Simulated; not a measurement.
## Run report: FeO, single-point calculation (part 3 of 3)

The same run, continued: FeO (F-43m, 2 atoms in the cell); DFT LDA+U+J, scalar-relativistic, plane waves, PAW, U = 3 eV, J = 0.7 eV on Fe atom 1 d, spin-polarised; cutoff 420 eV, 7×7×7 k-mesh, Gaussian smearing of 0.05 eV, collinear spins. The structure was built on a prototype by a generator; it need not be a known phase. It belongs to a series of runs on one base structure; here: ferromagnetic start, free, natural orbitals of the symmetric run filled by rank.

Geometry of the input (Å; fractional positions):
```
0.0000  2.3819  2.3819
2.3819  0.0000  2.3819
2.3819  2.3819  0.0000
Fe 0.0000  0.0000  0.0000
O  0.2500  0.2500  0.2500
```

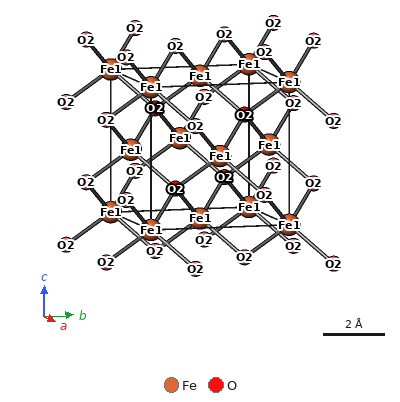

*The structure as given in the input (ball-and-stick view of the cell 4 times as large as that of the calculation, set on its symmetry axes, seen slightly off an axis; neighbours outside the cell are drawn fainter; atoms are numbered from 1 in the order of the input).*

The program's output, continued:
```
Absolute magnetization: 4.0988 μB (∫|ρ↑−ρ↓|, with the PAW one-centre terms)
Spin contamination: 0.0272 ħ² per cell (⟨S²⟩ above its minimum at these occupations)
Per-site moments (μB) at R_I (Å): [(3.4360654732541827, 0.8508931431512833), (0.2815852196538293, 0.8508931431512833)]
Free energy (F): -4972.717287 eV
Harris-Foulkes:  -4972.717287 eV  (|F-HF|=3.77e-10)
Internal energy: -4972.714257 eV  (E = F + TS)
E sigma→0 (E₀):  -4972.715772 eV
Entropy (-TS):   -0.003030 eV (-1.515 meV/atom)
Fermi energy:    9.703914 eV
--- Per-component energies (eV) ---
  E_band       = -381.875663
  E_kinetic    = 508.858716
  E_local      = -3148.602638  (includes V_loc(G=0)·N_el)
  E_nonlocal   = 282.802417
  E_hartree    = 1278.124169
  E_xc         = -183.705137
  E_vxc        = -237.084395  (∫ρ·V_xc dr)
  E_hubbard    = 1.032458  (on-site DFT+U / exact-exchange correction)
  E_vhub       = -5.148347  (the Hubbard potential's part of the band-sum identity)
  E_paw        = -1455.623019  (= ΣΔE_a)
  E_vpaw       = -338.951483  (= ΣTr[D̂ρ^β])
  E_aug_tail   = 0.003022  (compensation charges beyond the density's cutoff)
  E_ewald      = -2256.102702
  E_core_change = 0.498457  (= ΣΔE_core)
  E_smearing   = -0.003030  (= −TS)
  E_closure    = -0.000000  (closes the sum)
  Σ components = -4972.717287   (vs F -4972.717287, Δ=0.00e0)
--- DFT+U+J on-site energies (Liechtenstein; fll double counting; per corrected site; eV) ---
  site 0 (l=d): U=3.0000  J=0.7000  Tr N=6.2724  E_int=43.573247  E_dc=42.540789  E_U=1.032458
--- Specified on-site occupations, and those of the state reported ---
  electrons in the specified blocks: 5.9000 specified, 6.2724 found
  site 0 (l=d) ↓: largest change of an orbital's occupation 0.6181; electrons 1.0500 specified, 1.2940 found; spectral distance 0.7887
  site 0 (l=d) ↑: largest change of an orbital's occupation 0.0290; electrons 4.8500 specified, 4.9784 found; spectral distance 0.0577
--- Forces (eV/Å), atoms counted from 1 ---
  atom   1  Fe     0.00000000     0.00000000     0.00000000
  atom   2  O      0.00000000    -0.00000000     0.00000000
  max |Σ_I F_I| component: 5.20e-17 eV/Å
--- Stress (GPa, compression-positive) ---
      -19.785577      -0.000000      -0.000000
        0.000000     -19.785577       0.000000
        0.000000       0.000000     -19.785227
  P = ⅓ Tr σ = -19.7855 GPa (-197.855 kbar)
--- Band table (eV; the first three rows and the last of 80) ---
  k-point 0 ↑: bands = ["-80.0713", "-46.4705", "-46.4705", "-46.4705", "-9.9367", "2.5621", "2.5621", "2.5622", "4.3871", "4.3871", "8.2900", "8.2900", "8.2901", "8.3417", "21.2877", "21.2877", "21.2877"]
  k-point 1 ↑: bands = ["-80.0710", "-46.4735", "-46.4710", "-46.4710", "-9.8531", "2.4387", "2.6332", "2.6332", "4.3782", "4.3782", "7.4250", "8.1587", "8.1587", "9.4570", "19.6649", "21.3983", "21.3983"]
  k-point 2 ↑: bands = ["-80.0706", "-46.4804", "-46.4721", "-46.4720", "-9.6647", "2.3548", "2.7646", "2.7646", "4.4287", "4.4287", "6.2999", "7.8271", "7.8272", "11.1326", "17.2131", "21.2743", "21.2743"]
  k-point 39 ↓: bands = ["-75.9931", "-42.5301", "-42.5199", "-42.5178", "-8.7609", "3.4903", "4.8072", "5.0086", "8.4908", "9.8847", "10.0626", "10.6069", "10.6448", "14.8507", "18.0365", "18.8397", "21.9035"]
Occupation matrices written to [file]
--- Löwdin populations: 2 sites ---
  site symbol       q [e]    m [muB]
     0     Fe     14.8362     3.6726
     1      O      6.9782     0.4133
  spilling = 0.008438 (of n_electrons = 22.000000)
--- Occupation matrices: 1 shell (run DFT+U table (all-electron-ortho-atomic); ε = 7.01e-3) ---
  Fe0 d_3D: site group Td (-43m)
  Fe0 d_3D up     Tr n = 4.9784  λ = 0.993 0.993 0.993 0.999 0.999  [5× z2 0.20 (T2 0.60) T2(0.60)]
  Fe0 d_3D dn     Tr n = 1.2940  λ = 0.119 0.119 0.352 0.352 0.352  [2× z2 0.50 (E 1.00) E(1.00) | 3× xz 0.33 (T2 1.00) T2(1.00)]
  specified occupation → Fe0 d_3D up: matrix, ‖Δ‖_F = 0.0577, Tr Δ = -0.1284, displaced = 0.0642, d_λ = 0.0577; orbital distance = 0.0000
  specified occupation → Fe0 d_3D dn: matrix, ‖Δ‖_F = 0.7887, Tr Δ = -0.2440, displaced = 0.7401, d_λ = 0.7887; orbital distance = 0.8165
  Tr n, λ and their labels are of the run-group-symmetrised matrices; stabiliser: 24 of 48 elements of G0×{1,Θ} (closed), max defect 4.8e-5 at τ = 1.5e-3
```

Key numbers:

| quantity | value |
| --- | --- |
| outcome | converged |
| space group (tolerance 0.01 Å) | F-43m (216) |
| electrons treated | 22 |
| free energy | −4972.7173 eV |
| Fermi energy | 9.704 eV |
| gap on the k-point mesh | none (metallic) |
| net moment of the cell | 4.07 μB |
| integrated absolute moment | 4.10 μB |
| pressure | −19.79 GPa |
| largest force (length of the vector) | under 0.001 eV/Å |
| hardware | 2 threads of Arm Neoverse V2, 24 GiB of memory available, shared host |
| wall time | 22 s (CPU time 41 s) |
| peak memory | 0.36 GiB |

Warnings of the run: the typed occupations were not kept; the occupation matrices lower the symmetry. The cell is under a tension of 19.8 GPa at this level, so it is not at its volume of zero pressure.
